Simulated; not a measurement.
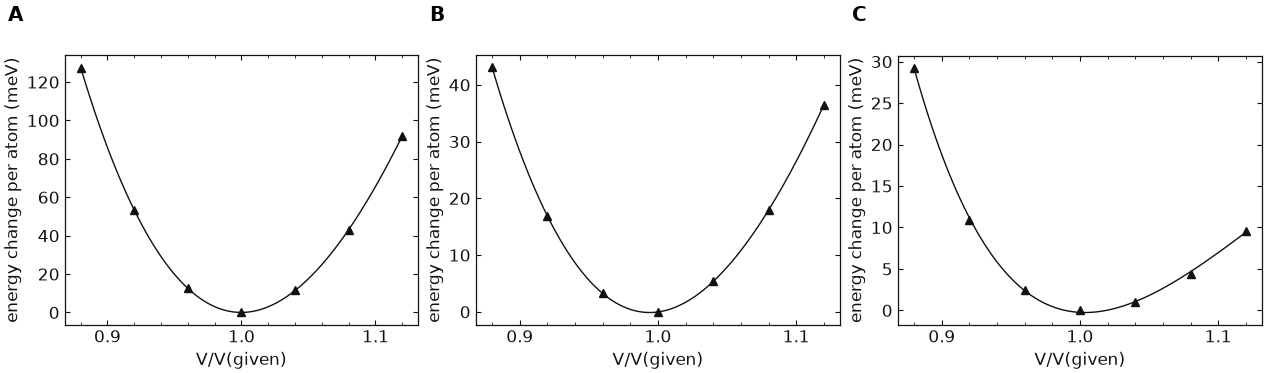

Each panel shows the energy change per atom against V/V(given) for one of these solids: Hf, P6_3/mmc (No. 194), 22.7 Å³/atom; Hg, R-3m (No. 166), 29.6 Å³/atom; La, Pm-3m (No. 221), 36.8 Å³/atom.

Computed with an electronic-structure code: plane-wave DFT, scalar-relativistic PAW made under PBE with cores redone for the functional, no dispersion; the given relaxed cell is scaled uniformly, energy at zero smearing counts from the unscaled cell, pressure at the given Fermi-Dirac smearing is positive in compression. Level: PBE, no spin polarisation.

Question: Match the panels to the solids.

Answer: A is Hf (energy change per atom from 0 meV to 128 meV, V0 22.68 Å³/atom, B0 105 GPa); B is La (energy change per atom from 0.00 meV to 43.06 meV, V0 36.6 Å³/atom, B0 23.9 GPa); C is Hg (energy change per atom from 0.00 meV to 29.24 meV, V0 29.66 Å³/atom, B0 12.6 GPa).

For Hg, limits of the calculation: bonds stretch with the cell, so the curve is stiffer than the relaxed crystal; no dispersion: the cell expands far past the measured one.

Cost: 21 timed runs behind this (PBE equation of state) needed 4.9 to 37 s of wall time each (median 12 s), on one thread (processor not recorded). The program was a development build.
